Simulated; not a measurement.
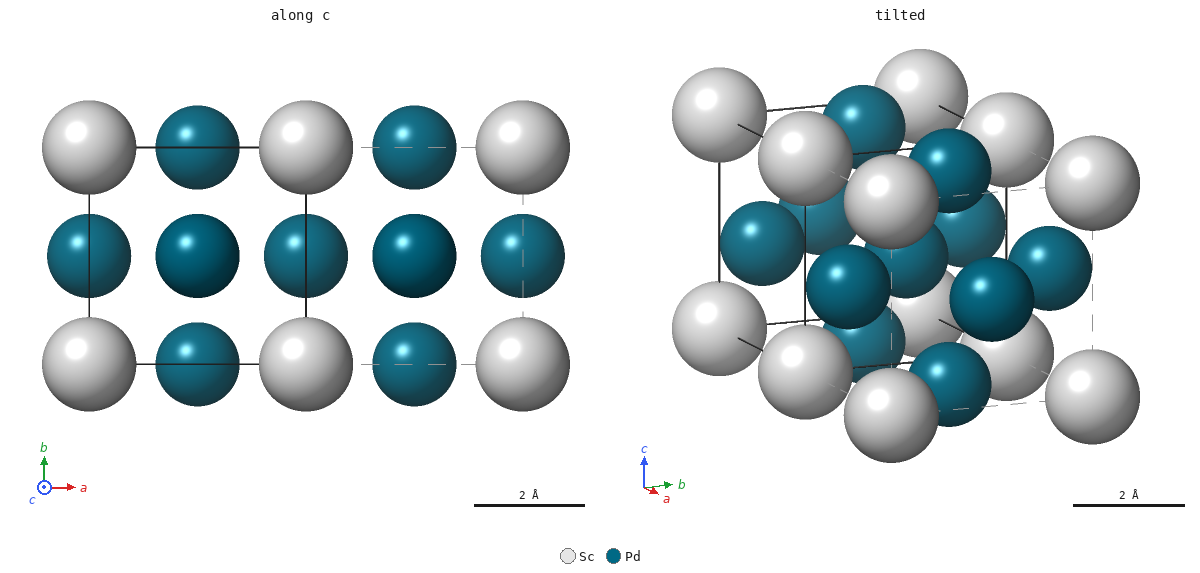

Crystal structure, spheres-only style, seen along the c axis and slightly off an axis. The drawing covers 2×1×1 cells, and the solid lines enclose one simulation cell.

Input deck:
```yaml
crystal:
  lattice:
    - [3.9523584139, 0.0, 0.0]
    - [0.0, 3.9523584139, 0.0]
    - [0.0, 0.0, 3.9523584139]
  atoms:
    - { symbol: Sc, position: [0.0, 0.0, 0.0] }
    - { symbol: Pd, position: [0.0, 0.5, 0.5] }
    - { symbol: Pd, position: [0.5, 0.5, 0.0] }
    - { symbol: Pd, position: [0.5, 0.0, 0.5] }
basis:
  ecutwfc: 420
  ecutrho_ratio: 4
kpoints:
  mp_grid: { grid: [8, 8, 8] }
hamiltonian:
  xc: pbe
scf:
  occupations: { method: gaussian, width: 0.05 }
output:
  forces: true
  stress: true
  eigenvalues: true
```
Run as:
```sh
dft run input.yaml --threads 2 --pin off --max-ram 2662MiB --backend cpu --events-out ev --progress --plain --runs-dir out
```

Calculation details: DFT PBE, scalar-relativistic, plane waves, PAW; E_cut = 420 eV, the zone sampled with 8×8×8 points, Gaussian smearing of 0.05 eV, no spin polarisation.

Classify it as metallic or gapped, with the value.

A metal: bands cross the Fermi level.

Under what pressure is the structure?

The computed pressure is 6.6 GPa (compressed: it would expand).

The initial geometry was a structure type known for this compound. The cell was then strained or its atoms displaced on purpose. A calculation with the program used it as input.

At this level of theory the cell isn't at rest (compressed, at 7 GPa), so its distances can differ from those at equilibrium, the more so the softer the solid.

Cost: the PBE single point behind this (4 atoms in its input) took 2 s (wall time) on 2 threads of Arm Neoverse V1, with a peak memory of 0.33 GiB. The host was shared, so the time is rough. The program was a development build.
